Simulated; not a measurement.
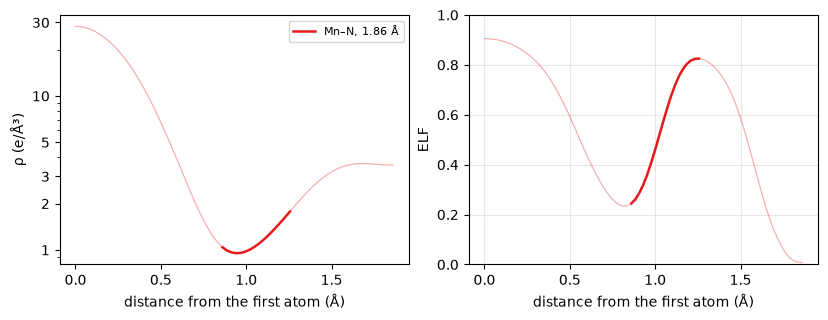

The picture shows: MnN. Valence electron density and electron localisation function along straight lines between neighbouring atoms. Thin, pale parts lie inside the atomic spheres.

Space group I-4m2; started from the zincblende prototype, which need not be the ambient phase.

Theory: DFT PBE, spin-orbit coupling, plane waves, PAW.

Core electrons are frozen (PAW), and the valence fields are smoothed inside the atomic spheres.

> What can be read from the curves?

Mn–N (1.86 Å): the density is about 0.96 e/Å³ at the midpoint; the ELF peaks at about 0.85 in the valence shell of N, 0.6 Å from its nucleus, and is about 0.30 at the midpoint.

Cost: the PBE single point with spin-orbit coupling behind this took 98 s (wall time) on 2 threads of Arm Neoverse V2. Shared host; development build.
